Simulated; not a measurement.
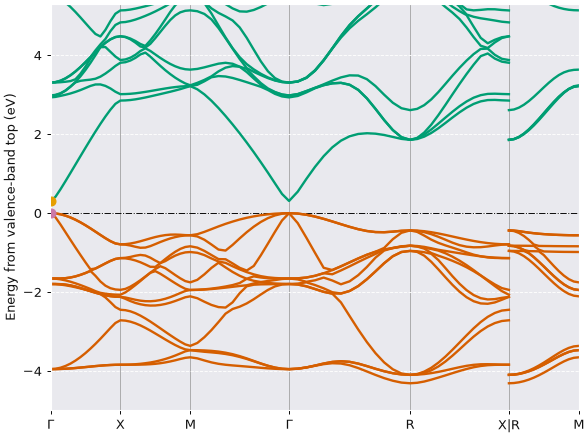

Write a caption that states what the plot shows.

Band structure of Cd$_{4}$TeSe$_{3}$, space group P-43m (No. 215), 8 atoms in the cell. DFT PBEsol, scalar-relativistic, plane waves, PAW, no spin polarisation, 6×6×6 k mesh, 420 eV cutoff, Gaussian smearing of 0.02 eV. Energies are counted from the top of the valence band.

The bands leave a gap. The gap along this path is 0.31 eV and direct: both edges lie at Γ. Three bands meet at the valence-band top at Γ: it is triply degenerate (spin aside). The top valence band spans 0.8 eV and the lowest conduction band 2.9 eV. The direct gaps are 3.78 eV at M, 2.29 eV at R and 3.64 eV at X.

The structure is an invented one, so it need not be a known or stable phase. Spin-orbit coupling is left out, which matters for Te.

Cost: the PBEsol single point behind this (8 atoms in its input) took 46 s of wall time on 4 threads of Intel Xeon 6975P-C (Granite Rapids), with a peak memory of 1.6 GiB. The host was shared with other jobs. The program was a development build.
